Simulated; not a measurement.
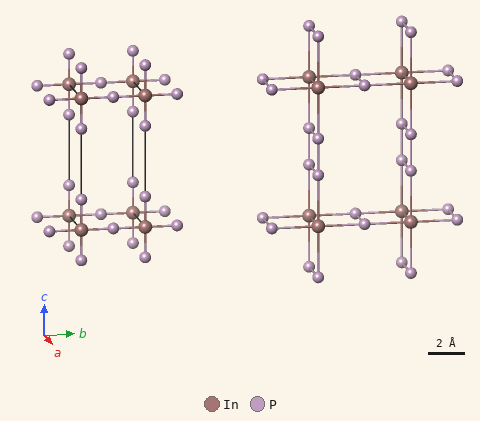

Two geometries of a crystal of InP3 (a generated structure, set up in Pmmm) (coarse preliminary run), drawn at one scale. One is the start of a relaxation, the other its converged end. The picture is a ball-and-stick view of the cell of the calculation, seen slightly off an axis.

The calculation used DFT PBE, scalar-relativistic, plane waves, PAW. Settings: plane-wave cutoff 420 eV; k-point mesh 6 × 6 × 2; occupations gaussian; smearing width 0.1 eV; no spin polarisation; cell and atoms relaxed; force threshold 0.04 eV/Å; at most 70 steps.

Question: Which geometry has the lower energy?

Answer: The right one is the relaxed one. The largest moves relative to the cell, 1.10 Å, are those of P atoms. In stays in place. Cell: a 3.514 → 2.614 Å (−25.6 %), b 3.668 → 5.324 Å (+45.2 %), c 7.611 → 8.031 Å (+5.5 %). Volume +13.9 %. Among the contacts that change: P–P 4.091 → 2.114 Å, P–P 2.542 → 3.980 Å, In–P 1.760 → 2.959 Å, P–P 3.514 → 2.614 Å. New near contacts form, among them: P–P (4.09 → 2.11 Å). The space group stays Pmmm (No. 47). After 18 accepted moves (21 points after the start) the energy has fallen by 6508 meV per atom. Largest force component: 31 eV/Å at the start, 0.016 eV/Å at the end. Pressure: 101.07 GPa at the start and −0.08 GPa at the end. The line search rejected the trial step at point 11 of the run, counted from 0. At 2 points the geometry stayed and the basis and grid were re-selected for the new cell (energy shift of 73.2 meV per atom at most each time).

Limits of the set-up: the k-point mesh may be coarse for a cell with partly filled bands.

The PBE cell relaxation behind this (4 atoms in its input) took 72 s on one thread of Intel Xeon Platinum 8488C (Sapphire Rapids), with a peak memory of 0.41 GiB. Launch command: `dft run input.yaml --threads 1 --pin off --max-ram 2560MiB --backend cpu --events-out ev --progress --plain --runs-dir out`. The host was shared, so the time is rough. The program was a development build.
